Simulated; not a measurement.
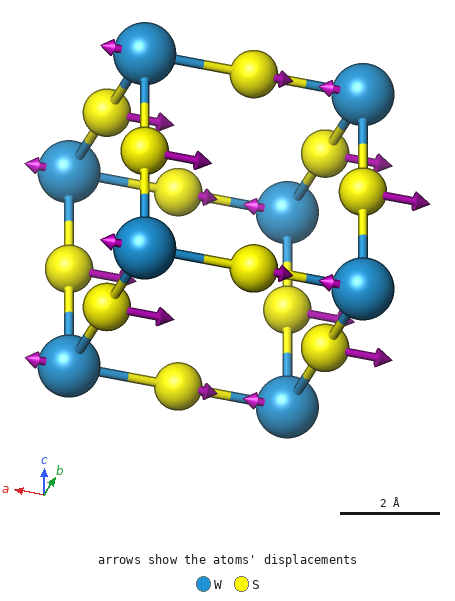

One vibrational mode of a crystal of WS3 (a generated structure) at the zone centre. Displacements are drawn as purple arrows; their common scale and sign are arbitrary. The picture is a ball-and-stick view of the cell of the calculation, seen from a free direction.

Level of theory: DFT PBE, scalar-relativistic, plane waves, PAW. (plane-wave cutoff 420 eV; k-point mesh 10 × 10 × 10; occupations fermi dirac; smearing width 0.15 eV; no spin polarisation)

The frequencies depend somewhat on the k-mesh and the smearing.

### What mode is this, and where does it lie in the spectrum?

This is the T₁u mode (triply degenerate; one member of the set is drawn) at 71 cm⁻¹, the lowest optical level, infrared-active by symmetry. All motion is along a; the kinetic energy is shared as S 68 %, W 32 %. In this calculation the crystal has no gap, so free carriers would screen its infrared response.

The PBE phonon run behind this needed 2.6 min of wall time on 4 threads of virtual AMD Turin (Zen 5), with a peak memory of 1.5 GiB. The host was shared, and the program was a development build.
